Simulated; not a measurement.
```
CELL_PARAMETERS angstrom
4.20014 0.00000 0.00000
-2.10007 3.63743 0.00000
0.00000 0.00000 5.11447
ATOMIC_POSITIONS crystal
Ti 0.66667 0.33333 0.50000
Ti 0.33333 0.66667 0.50000
Ga 0.33333 0.66667 0.00000
```

Space group P-6m2; a structure generated by program, which may or may not match a known phase; spin-polarised.

Level of theory: DFT PBE, scalar-relativistic, plane waves, PAW.

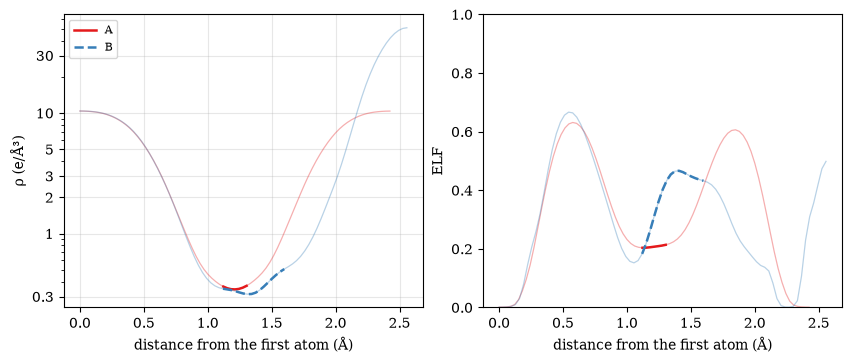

Ti₂Ga. Valence charge density (pseudo) and electron localisation function along straight lines between neighbouring atoms. Thin, pale parts lie inside the atomic spheres.

In a PAW calculation such maps are meaningful between the atoms, not at the nuclei.

### Which curve belongs to which contact (Ti–Ga and Ti–Ti)? The first atom named is at distance zero.

Curve A: Ti–Ti (2.42 Å): ρ is about 0.34 e/Å³ halfway; the ELF is about 0.20 at the midpoint: no localised pair shows between them. Curve B: Ti–Ga (2.56 Å): ρ is about 0.32 e/Å³ halfway; the ELF is about 0.40 at the midpoint.

Cost: the PBE cell relaxation behind this (3 atoms in its input) took 6.8 min (wall time) on one thread of Intel Xeon Platinum 8259CL (Skylake/Cascade Lake), with a peak memory of 0.68 GiB. The host was shared, and the program was a development build.
